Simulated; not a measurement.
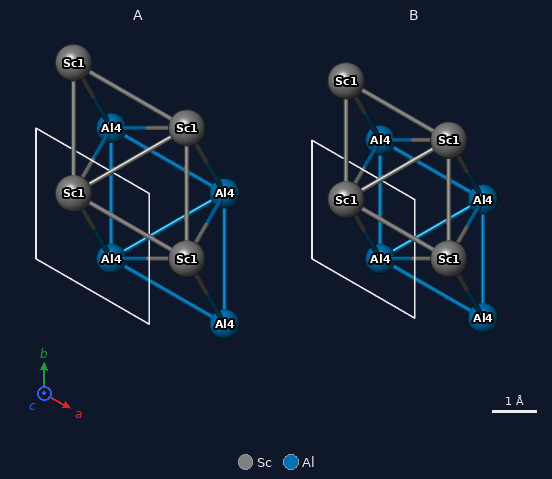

Two geometries of solid ScAl₃ (a generated structure, set up in P-6m2) (coarse preliminary run), drawn at one scale. One is the start of a relaxation, the other its converged end. A ball-and-stick model of the cell of the calculation, repeated 2 × 2 × 1 with one cell outlined, seen along the c axis.

The calculation used an electronic-structure code, DFT PBE, scalar-relativistic, plane waves, PAW. (plane-wave cutoff 420 eV; k-point mesh 6 × 6 × 2; occupations gaussian; smearing width 0.1 eV; no spin polarisation; cell and atoms relaxed; force threshold 0.04 eV/Å; at most 70 steps)

### Which of the two is the end point?

Structure A is the relaxed one. The largest moves relative to the cell, 0.086 Å, are those of Al atoms. Sc stays in place. The drawn cell changes as follows: a = b 2.729 → 3.008 Å (+10.2 %), c 10.130 → 9.415 Å (−7.1 %); the volume changes by +12.9 %. Some distances before and after: Al–Al 2.729 → 3.008 Å, Sc–Sc 2.729 → 3.008 Å, Al–Al 2.983 → 2.856 Å, Al–Sc 2.983 → 2.995 Å. The space group stays P-6m2 (No. 187). The energy falls by 203 meV per atom in 4 accepted moves (5 points after the start). The largest force component goes from 0.19 to 0.019 eV/Å. The pressure goes from 11.69 to 0.15 GPa. The SCF was repeated once at an unchanged geometry on a basis and grid sized afresh for the cell, which shifted the energy by 2.8 meV per atom at most. The run took 6.7 s on 1 thread of AMD EPYC 7R43 64-Core Processor (Zen 3) (shared host), peak memory 0.4 GiB.

Limits of the set-up: the k-point mesh may be coarse for a cell with partly filled bands.
